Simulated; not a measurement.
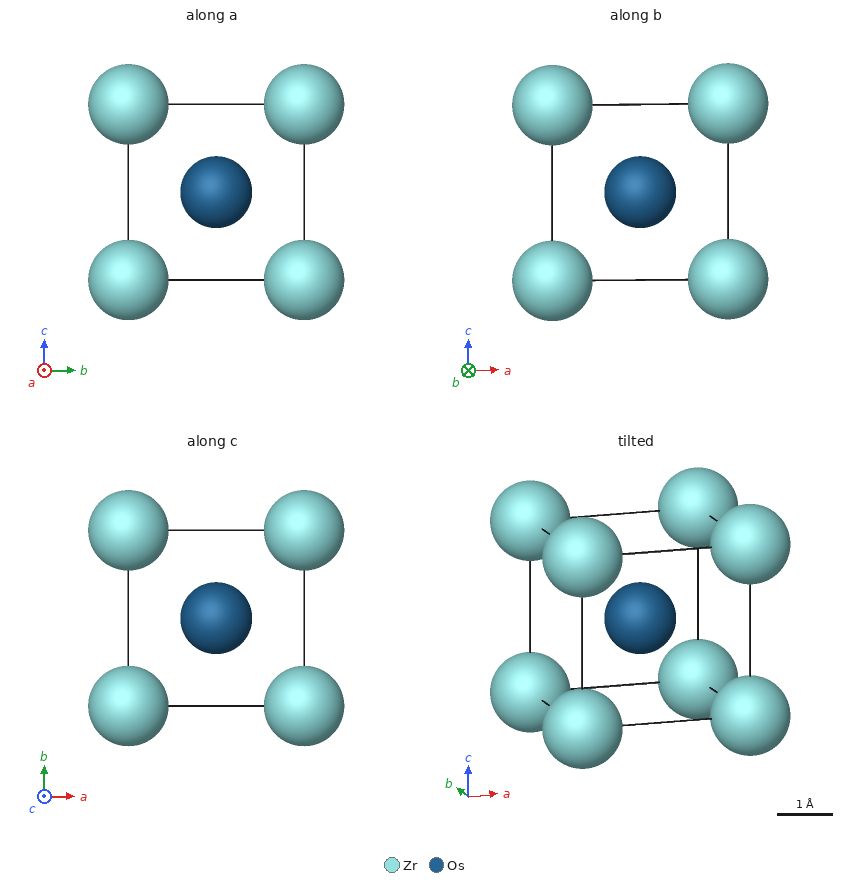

Shown here is a spheres-only view of the crystal, taken along the a axis, along the b axis, along the c axis and slightly off an axis. One unit cell is framed, with atoms on its boundary repeated.

Lattice parameters: a = 3.2462 Å, b = 3.2461 Å, c = 3.2462 Å, α = 90.000°, β = 89.427°, γ = 90.000°.

**From the views, write a CIF in P1 with every atom of the cell.**

```cif
data_structure
_symmetry_space_group_name_H-M 'P 1'
_symmetry_Int_Tables_number 1
_cell_length_a 3.2462
_cell_length_b 3.2461
_cell_length_c 3.2462
_cell_angle_alpha 90.000
_cell_angle_beta 89.427
_cell_angle_gamma 90.000
_cell_volume 34.20
loop_
_atom_site_label
_atom_site_type_symbol
_atom_site_fract_x
_atom_site_fract_y
_atom_site_fract_z
_atom_site_occupancy
Zr1 Zr 0.0000 0.0000 0.0000 1
Os1 Os 0.5000 0.5000 0.5000 1
```

It derives from a structure type known for this compound. The cell was then strained or its atoms displaced on purpose. It went into a calculation with the program.

Run time: the PBEsol single point behind this (2 atoms in its input) took 2.8 s (wall time) on 4 threads of Arm Neoverse N1. The command was `dft run input.yaml --threads 4 --pin off --max-ram 4096MiB --backend cpu --events-out ev --progress --plain --runs-dir out`. The host was shared, so the time is rough. The program was a development build.
